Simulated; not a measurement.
Consider In$_{3}$AsN$_{2}$.

```cif
data_structure
_symmetry_space_group_name_H-M 'P 1'
_symmetry_Int_Tables_number 1
_cell_length_a 3.8316
_cell_length_b 3.8316
_cell_length_c 16.2489
_cell_angle_alpha 90.000
_cell_angle_beta 90.000
_cell_angle_gamma 90.000
_cell_volume 238.55
loop_
_atom_site_label
_atom_site_type_symbol
_atom_site_fract_x
_atom_site_fract_y
_atom_site_fract_z
_atom_site_occupancy
N1 N 0.00000 0.00000 0.18007 1
N2 N 0.50000 0.50000 0.68007 1
In1 In 0.00000 0.50000 0.25000 1
In2 In 0.50000 0.00000 0.75000 1
N3 N 0.50000 0.50000 0.31993 1
N4 N 0.00000 0.00000 0.81993 1
In3 In 0.50000 0.00000 0.39210 1
In4 In 0.00000 0.50000 0.89210 1
As1 As 0.50000 0.50000 0.00000 1
As2 As 0.00000 0.00000 0.50000 1
In5 In 0.50000 0.00000 0.10790 1
In6 In 0.00000 0.50000 0.60790 1
```

Space group I-4m2; started from the ordered alloy on zincblende lattice prototype, which need not be the ambient phase.

All numbers below come from DFT, PBE, plane waves, PAW.

**Predict the valence pseudo-density and electron localisation function between the atoms.**

In–N (2.23 Å): ρ is about 0.51 e/Å³ halfway; the ELF peaks at about 0.85 in the valence shell of N, 0.7 Å from its nucleus, and is about 0.25 at the midpoint; no shared electron pair shows on this line.
In–As (2.60 Å): ρ is about 0.42 e/Å³ halfway; the ELF is about 0.55 at the midpoint.

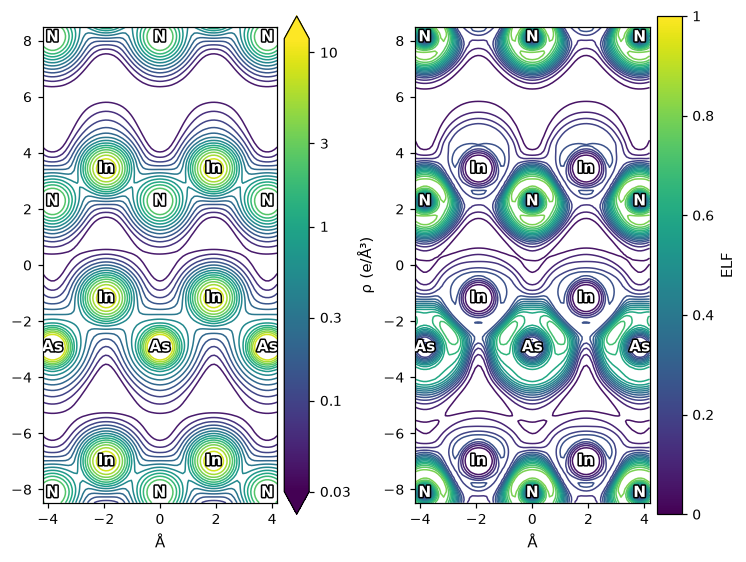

Computed valence pseudo-density and electron localisation function on the (100) plane of the conventional cell, in this order. 

Timing: the PBE relaxation behind this (6 atoms in its input) took 3.4 min of wall time on 2 threads of AMD EPYC 7R13 (Zen 3), with a peak memory of 0.83 GiB. Command: `dft run input.yaml --threads 2 --pin off --max-ram 29491MiB --backend cpu --events-out ev --progress --plain --runs-dir out`. The host was shared, so the time is rough. The program was a development build.
